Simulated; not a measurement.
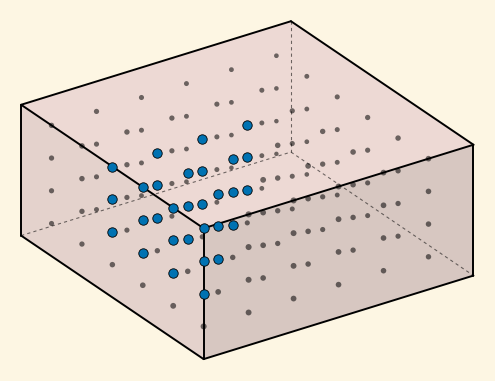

The Γ-centred 6×6×4 k-point mesh of a calculation on ThTeO (DFT PBE, scalar-relativistic, plane waves, PAW), folded into the first Brillouin zone of the 6-atom cell that was run; each point of the zone's surface is drawn once. One point of each star is marked in colour. Space group P4/nmm.

```
CELL_PARAMETERS angstrom
4.04547 0.00000 0.00000
0.00000 4.04547 0.00000
0.00000 0.00000 8.95575
ATOMIC_POSITIONS crystal
Th 0.50000 0.00000 0.14693
Th 0.00000 0.50000 0.85307
O 0.00000 0.00000 0.00000
O 0.50000 0.50000 0.00000
Te 0.50000 0.00000 0.67114
Te 0.00000 0.50000 0.32886
```

**To how many irreducible points do the crystal's point group and time reversal reduce the mesh (magnetic order left aside)?**

30 of 144.

**List one member of each star with its weight, in the reciprocal vectors of this cell.**

```csv
k₁,k₂,k₃,weight
0,0,0,1
0,0,1/4,2
1/6,0,0,4
1/6,0,1/4,8
0,0,1/2,1
1/6,1/6,0,4
1/6,1/6,1/4,8
1/6,0,1/2,4
1/6,1/6,1/2,4
1/3,0,0,4
1/3,0,1/4,8
1/3,1/6,0,8
1/3,1/6,1/4,16
1/3,0,1/2,4
1/3,1/6,1/2,8
1/3,1/3,0,4
1/3,1/3,1/4,8
1/2,0,0,2
1/2,0,1/4,4
1/3,1/3,1/2,4
1/2,1/6,0,4
1/2,1/6,1/4,8
1/2,0,1/2,2
1/2,1/6,1/2,4
1/2,1/3,0,4
1/2,1/3,1/4,8
1/2,1/3,1/2,4
1/2,1/2,0,1
1/2,1/2,1/4,2
1/2,1/2,1/2,1
```

**How fine is the mesh?**

Spacing |bᵢ|/nᵢ = 0.259, 0.259, 0.175 1/Å (2π included).

The PBE fixed-volume relaxation behind this (6 atoms in its input) took 8.5 s of wall time on 8 threads of Arm Neoverse V1, with a peak memory of 0.74 GiB. The command was `dft run input.yaml --threads 8 --pin off --max-ram 12288MiB --backend cpu --events-out ev --progress --plain --runs-dir out`. The host was shared with other jobs. The program was a development build.
